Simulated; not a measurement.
## GW calculation, with input and output: KCl

KCl (2 atoms in the cell), computed with G0W0 on PBE, plane waves, PAW, no spin polarisation.

The structure was built on a prototype by a generator. The geometry comes from this level: r2SCAN. It belongs to a series of runs on one base structure; here: bands and screening cutoff. Figures and captions count atoms from 1; the log counts them from 0 in places.

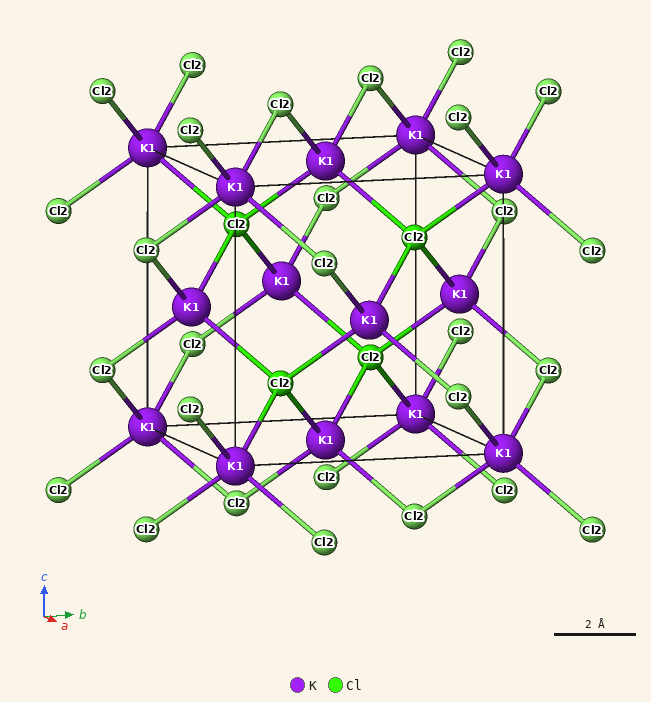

**Figure 1.** The structure as given in the input (ball-and-stick view of the cell 4 times as large as that of the calculation, set on its symmetry axes, seen slightly off an axis; neighbours outside the cell are drawn fainter; atoms are numbered from 1 in the order of the input). An atom can appear more than once, as a periodic image.

The input
```yaml
crystal:
  lattice:
    - [0.0, 3.5072828541, 3.5072828541]
    - [3.5072828541, 0.0, 3.5072828541]
    - [3.5072828541, 3.5072828541, 0.0]
  atoms:
    - { symbol: K, position: [0.0, 0.0, 0.0] }
    - { symbol: Cl, position: [0.25, 0.25, 0.25] }
kpoints:
  mp_grid: { grid: [4, 4, 4] }
hamiltonian:
  xc: pbe
scf:
  occupations: { method: fixed }
gw:
  n_empty_bands: 473
  ecut_chi: 180
  qp_bands: [v2, c2]
  qp_kpoints: band_edges
  screening: { model: contour_deformation }
```

Run on 1 × NVIDIA H100 80GB HBM3, 2 threads of AMD EPYC (Zen 3), 1656 GiB of memory available, shared host.

Log
```
Engine: dft, x86_64-unknown-linux-gnu
Pseudopotentials: kind: paw
Pseudopotential: K, paw, valence charge 9, recommended cutoff 420 eV (normal), K.paw
Pseudopotential: Cl, paw, valence charge 7, recommended cutoff 420 eV (normal), Cl.paw
Functional definition: PBE
  parameter kappa = 0.804
  parameter beta = 0.06672455060314922
  exchange = pbe_x(kappa = kappa, mu = beta*pi^2/3)
  correlation = pbe_c(beta = beta)
Crystal: 2 atoms, lattice volume = 86.286 Å³
Basis set: ecut = 420 eV, 1687 PW (Γ)
Bands: 12, of which v1, the nominal top of the filled ones, is band 8 counted from 1 (7 counted from 0)
Symmetry: 24 space group operations
Space group: F-43m (ITA 216), of the structure as read, at distance tolerance 4.4e-5 Å
k-points: 8 of 64 (time reversal used)
Non-local potential: K, projectors of the file, l = 0: 3, l = 1: 2, l = 2: 2
Non-local potential: Cl, projectors of the file, l = 0: 2, l = 1: 2, l = 2: 2
PAW form: soft (Blöchl's): semilocal exchange-correlation on the pseudo side does not see the compensation charge
PAW one-centre angular grid: K, 110 points (default); XC on 64 Gauss nodes
PAW one-centre angular grid: Cl, 110 points (default); XC on 64 Gauss nodes
Initial density: superposition of atomic densities (neutral atoms: chi_scale 0, normalization atom), corrected by the library's trained network
Initial wavefunctions: pseudopotential atomic-orbital guess
Functional: x = pbe(κ = 0.804, μ = 0.2195149727645171), c = pbe(β = 0.06672455060314922)
SCF iter   1: F=—  HF=-2621.034412 eV  |F-HF|=—  |Δ(HF+E_count)|=         —  Δρ=3.08e-4  dr2=1.58e-4  ethr=1.77e-3  ⟨swp⟩=4.6  Hψ=521  notcnv=0  defer=13
preconditioner: auto → none  [insulator: Δε(μ)=4.763 eV  Ē_g=14.613 eV  n_scr=14 (ndim 8)  ℏωp=15.0 eV  f_vac=0.313  ε∞_Penn≈2.0]
SCF iter   2: F=—  HF=-2621.034164 eV  |F-HF|=—  |Δ(HF+E_count)|=   2.48e-4  Δρ=1.26e-4  dr2=1.84e-5  ethr=9.85e-7  ⟨swp⟩=2.0  Hψ=242  notcnv=0  defer=14
SCF iter   3: F=—  HF=-2621.034199 eV  |F-HF|=—  |Δ(HF+E_count)|=   3.54e-5  Δρ=4.54e-5  dr2=1.55e-6  ethr=1.15e-7  ⟨swp⟩=2.0  Hψ=160  notcnv=0  defer=14
iter 4 did not close the SCF: its close was put off for the readings that it lacked (scf_convergence_deferred on its scf_iter line)
SCF iter   4: F=-2621.034205 eV  HF=-2621.034205 eV  |F-HF|=2.53e-7  |Δ(HF+E_count)|=   5.94e-6  Δρ=8.10e-6  dr2=5.50e-8  ethr=9.69e-9  ⟨swp⟩=2.6  Hψ=168  notcnv=0  defer=14
iter 5 did not close the SCF: its close was put off for the readings that it lacked (scf_convergence_deferred on its scf_iter line)
SCF iter   5: F=-2621.034205 eV  HF=-2621.034205 eV  |F-HF|=2.04e-8  |Δ(HF+E_count)|=   2.73e-7  Δρ=2.13e-6  dr2=2.06e-9  ethr=3.44e-10  ⟨swp⟩=2.0  Hψ=157  notcnv=0  defer=14
SCF iter   6: F=-2621.034205 eV  HF=-2621.034205 eV  |F-HF|=5.64e-11  |Δ(HF+E_count)|=   2.31e-8  Δρ=3.34e-7  dr2=1.02e-10  ethr=1.29e-11  ⟨swp⟩=4.5  Hψ=496  notcnv=0
SCF 1 converged in 6 iterations: F = -2621.034205 eV  dr2 = 1.02e-10
  greatest PAW one-centre occupation: 0.987 electrons in one spin orbital (limit 2), on the K atom at site 0 (counted from 0), in its partial waves of l = 0
NSCF: frozen V_eff on 8 k-points
the band table was solved once the SCF had ended and its energy, with any forces and stress, was formed, with the checks that follow a solve (630 applications of the Hamiltonian). They found nothing against the state; the energy, forces and stress were not computed again (output.eigenvalues in the input reference)
NSCF: frozen V_eff on 8 k-points
G₀W₀ screening: q 1/8
G₀W₀ screening: q 1/8 (q-point 5)
G₀W₀ screening: q 3/8 (q-point 6)
G₀W₀ screening: q 3/8 (q-point 2)
G₀W₀ screening: q 5/8 (q-point 4)
G₀W₀ screening: q 5/8 (q-point 8)
G₀W₀ screening: q 7/8 (q-point 3)
G₀W₀ screening: q 7/8
G₀W₀ self-energy: k 1/8
G₀W₀ self-energy: k 2/8
G₀W₀ self-energy: k 3/8
G₀W₀ self-energy: k 4/8
G₀W₀ self-energy: k 5/8
G₀W₀ self-energy: k 6/8
G₀W₀ self-energy: k 7/8
G₀W₀ self-energy: k 8/8
NSCF: frozen V_eff on 1 k-points
SCF converged after 6 iterations
Free energy (F): -2621.034205 eV
Harris-Foulkes:  -2621.034205 eV  (|F-HF|=5.64e-11)
Internal energy: -2621.034205 eV  (E = F + TS)
E sigma→0 (E₀):  -2621.034205 eV
Fermi energy:    -1.263033 eV
--- Per-component energies (eV) ---
  E_band       = -163.306105
  E_kinetic    = 415.894097
  E_local      = -1049.924602  (includes V_loc(G=0)·N_el)
  E_nonlocal   = 41.064261
  E_hartree    = 371.617653
  E_xc         = -243.027991
  E_vxc        = -287.811500  (∫ρ·V_xc dr)
  E_paw        = -1441.171696  (= ΣΔE_a)
  E_vpaw       = -25.763749  (= ΣTr[D̂ρ^β])
  E_aug_tail   = 0.000087  (compensation charges beyond the density's cutoff)
  E_ewald      = -715.486013
  E_smearing   = -0.000000  (= −TS)
  E_closure    = 0.000000  (closes the sum)
  Σ components = -2621.034205   (vs F -2621.034205, Δ=0.00e0)
--- Band table (eV; the first three rows and the last of 8) ---
  k-point 0: bands = ["-28.5024", "-13.0083", "-11.9988", "-11.9988", "-11.9988", "-1.3026", "-1.3026", "-1.3026", "3.5124", "8.0782", "8.0782", "9.0659"]
  k-point 1: bands = ["-28.5009", "-13.1089", "-12.0040", "-12.0040", "-11.8887", "-1.4772", "-1.2873", "-1.2873", "4.4022", "7.7020", "7.7020", "8.1319"]
  k-point 2: bands = ["-28.4995", "-13.1927", "-12.0092", "-12.0092", "-11.7963", "-1.6037", "-1.2731", "-1.2731", "6.0123", "6.1478", "7.6716", "7.6716"]
  k-point 7: bands = ["-28.4985", "-13.2375", "-12.0354", "-12.0247", "-11.7105", "-1.4977", "-1.4373", "-1.2678", "5.6150", "6.4117", "8.4910", "8.5340"]
--- G₀W₀: contour deformation, 6 samples at zero and on the imaginary axis and 3 off it, 64 q-points, 473 empty bands' worth ---
  eigenvalues of the whole cell's RPA ε∞ on this k-mesh (on a slab, of 1 + 4πα/V) = 1.8084, 1.8084, 1.8084; static W/v taken at q = 0 is 0.552975
  bands read: the sum over 481 bands ends inside a degenerate multiplet in 3 slots, whose members it reads at an even weight; the widest, k=0: bands 480 to 482 (counted from 1) at 2/3 each
  gw.qp_kpoints: band_edges: 8 of 8 stored k-points solved, in 1 pass; an edge of the gap read off the rows below is read off those points alone
    ik  band        ε_KS         Σx   Σc(E_QP)       V_xc       Z   E_QP_lin       E_QP  E_QP is
     0     7     -1.3026   -20.1921     2.1497   -15.6670  0.7994    -3.7716    -3.6780  root
     0     8     -1.3026   -20.1921     2.1497   -15.6670  0.7994    -3.7716    -3.6780  root
     0     9      3.5124    -2.6730    -2.3756    -5.7357  0.8856     4.2030     4.1995  root
     0    10      8.0782    -4.5776    -3.2634    -9.8863  0.8627    10.1719    10.1235  root
     1     7     -1.2873   -20.2449     2.1507   -15.7163  0.7995    -3.7588    -3.6652  root
     1     8     -1.2873   -20.2449     2.1507   -15.7163  0.7995    -3.7588    -3.6652  root
     1     9      4.4022    -3.2368    -2.4201    -6.3977  0.8793     5.1473     5.1429  root
     1    10      7.7020    -4.0109    -3.0594    -8.8411  0.8663     9.5075     9.4727  root
     2     7     -1.2731   -20.2911     2.1513   -15.7595  0.7996    -3.7468    -3.6533  root
     2     8     -1.2731   -20.2911     2.1513   -15.7595  0.7996    -3.7468    -3.6533  root
     2     9      6.0123    -2.9763    -2.4740    -6.2731  0.8735     6.8415     6.8350  root
     2    10      6.1478    -3.3161    -2.6568    -6.9283  0.8721     7.1121     7.1032  root
     3     7     -1.2841   -20.2670     2.1522   -15.7318  0.7997    -3.7611    -3.6672  root
     3     8     -1.2841   -20.2670     2.1522   -15.7318  0.7997    -3.7611    -3.6672  root
     3     9      4.6682    -3.3367    -2.4184    -6.4948  0.8776     5.4125     5.4080  root
     3    10      6.6970    -3.1889    -2.7512    -7.3376  0.8741     8.1135     8.0945  root
     4     7     -1.3422   -20.1180     2.1594   -15.5603  0.8002    -3.8368    -3.7404  root
     4     8     -1.2682   -20.3225     2.1533   -15.7836  0.7998    -3.7476    -3.6538  root
     4     9      5.6267    -2.8713    -2.4506    -6.1855  0.8764     6.4971     6.4902  root
     4    10      6.4351    -3.2374    -2.6316    -7.0057  0.8729     7.5843     7.5719  root
     5     7     -1.3710   -20.0368     2.1617   -15.4747  0.8002    -3.8685    -3.7714  root
     5     8     -1.2709   -20.3031     2.1519   -15.7708  0.7996    -3.7449    -3.6514  root
     5     9      5.3821    -3.3167    -2.4686    -6.6120  0.8745     6.2150     6.2089  root
     5    10      6.9452    -2.9837    -2.6665    -6.7920  0.8722     8.1006     8.0870  root
     6     7     -1.2630   -20.3552     2.1554   -15.8088  0.8000    -3.7480    -3.6539  root
     6     8     -1.2630   -20.3552     2.1554   -15.8088  0.8000    -3.7480    -3.6539  root
     6     9      5.4165    -2.2713    -2.3898    -5.5166  0.8823     6.2785     6.2721  root
     6    10      6.4212    -3.5339    -2.6296    -7.3320  0.8704     7.6031     7.5897  root
     7     7     -1.4373   -19.8370     2.1677   -15.2531  0.8009    -3.9533    -3.8535  root
     7     8     -1.2678   -20.3312     2.1545   -15.7845  0.8002    -3.7543    -3.6600  root
     7     9      5.6150    -2.4539    -2.4524    -5.8456  0.8798     6.5622     6.5542  root
     7    10      6.4117    -3.4908    -2.6312    -7.2984  0.8708     7.6016     7.5881  root
```

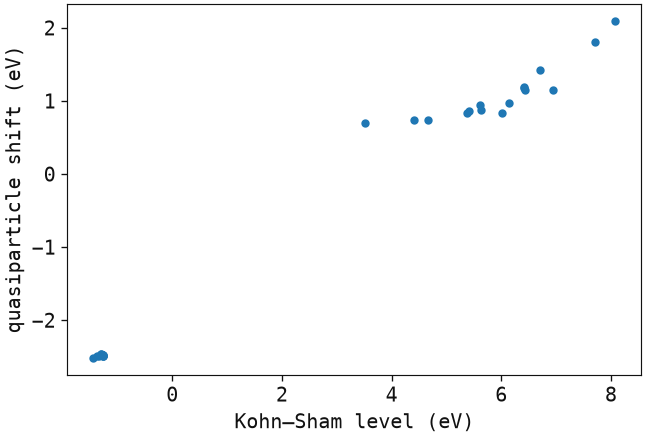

**Figure 2.** Quasiparticle corrections (linearised) against the Kohn–Sham levels, for the bands and k-points computed. On this mesh the gap goes from 4.78 to 7.85 eV.

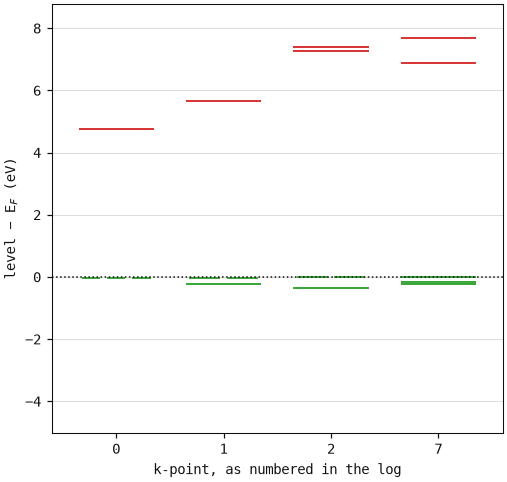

**Figure 3.** Kohn–Sham levels near the Fermi level (dotted) at the few k-points that the log prints; levels within 0.02 eV of each other stand side by side. Among these points the highest filled and lowest empty levels are 4.78 eV apart, which is the gap on the mesh.

Summary

```json
{"quantity": "outcome", "value": "converged"}
{"quantity": "space group (tolerance 0.01 Å)", "value": "F-43m (216)"}
{"quantity": "electrons treated", "value": "16"}
{"quantity": "free energy", "value": "−2621.0342 eV"}
{"quantity": "Fermi energy", "value": "−1.263 eV"}
{"quantity": "gap on the k-point mesh", "value": "4.78 eV"}
{"quantity": "quasiparticle gap on the mesh", "value": "7.85 eV"}
{"quantity": "wall time", "value": "11 s (CPU time 13 s)"}
{"quantity": "peak memory", "value": "1.6 GiB"}
```

Remarks

The GW levels are not extrapolated in basis or mesh.
